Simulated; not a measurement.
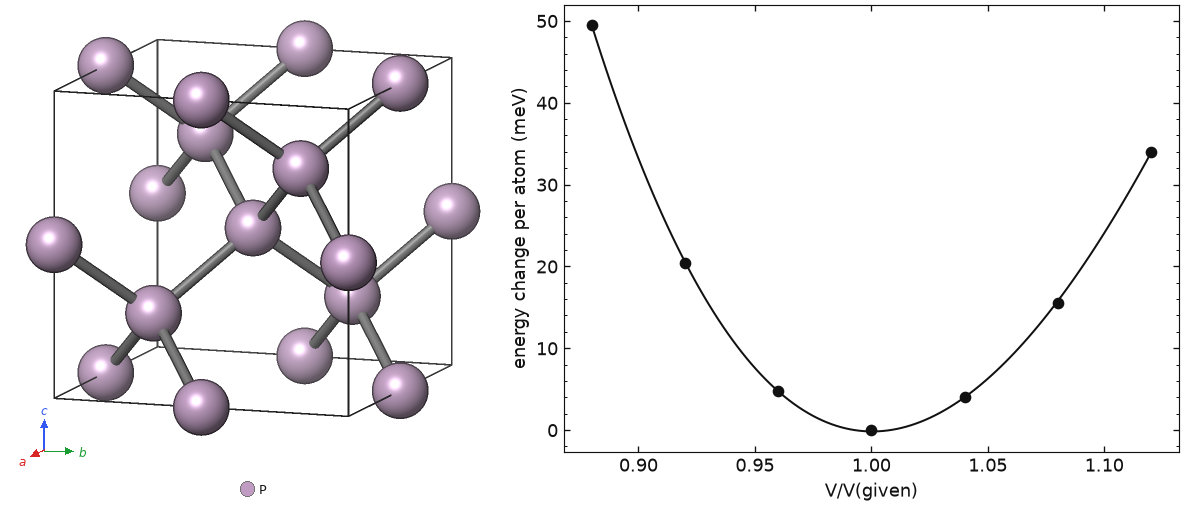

Energy change per atom against V/V(given) for P, space group Fd-3m (No. 227). The conventional cell is drawn beside the plot.

V(given) is 20.55 Å³/atom.

A third-order Birch–Murnaghan fit gives V0 = 20.56 Å³/atom, B0 = 44.1 GPa and B′ = 3.5. The energy change per atom is 49.50 meV at V/V(given) 0.88 and 33.94 meV at 1.12; the lowest computed point is at V/V(given) 1.00 (0.00 meV), in a single well.

Method: plane-wave DFT, scalar-relativistic PAW made under PBE with cores redone for the functional, no dispersion; the given relaxed cell is scaled uniformly, energy at zero smearing counts from the unscaled cell, pressure at the given Fermi-Dirac smearing is positive in compression. Level: PBE, no spin polarisation.

wave cutoff 420 eV; smearing width 0.1 eV; k mesh 11×11×11.

Cell as given: a = 3.874 Å, b = 3.874 Å, c = 3.874 Å, α = 60.00°, β = 60.00°, γ = 60.00°; 2 atoms.

Run times: 7 timed runs behind this (PBE equation of state; inputs of 2 atoms) took 2.3 to 4.2 s of wall time each (median 3.6 s), on one thread of Intel Xeon Platinum 8259CL (Skylake/Cascade Lake). The hosts were shared with other jobs. The program was a development build.
